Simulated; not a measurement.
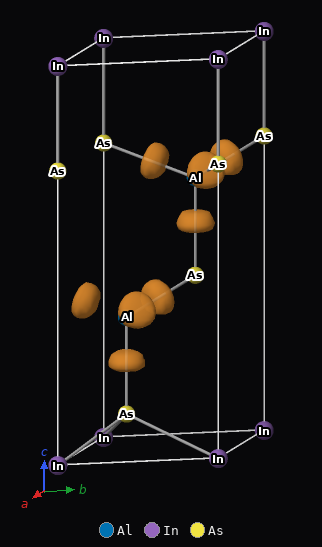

The picture shows: Al₂InAs₃. Isosurface of the ELF at 0.85 (orange), seen slightly off an axis. Only the valence region is drawn (cores and ρ < 0.01 e/Å³ removed). Sticks mark near contacts.

Space group P3m1; a structure generated by program, which may or may not match a known phase.

Theory: DFT PBE, scalar-relativistic, plane waves, PAW.

Question: Describe the localisation domains.

Answer: The surface consists of eight regions between bonded Al–As atoms (shared pairs), counted in one cell of 6 atoms. Regions shared between cells count once. Along the contacts the grid gives the following. Al–As (2.47 Å): the ELF peaks at about 0.90 between the atoms, as expected for a shared electron pair. In–As (2.61 Å): the ELF peaks at about 0.75 between the atoms.

Question: Does the calculation make it a metal, or give it a gap?

Answer: It is gapped, with a Kohn–Sham gap of 0.65 eV on the k-point mesh, an upper bound to the gap of this method.

Run time: the PBE cell relaxation behind this (6 atoms in its input) needed 20 s of wall time on one thread of AMD EPYC 9R45 (Zen 5), with a peak memory of 0.49 GiB. The host was shared, and the program was a development build.
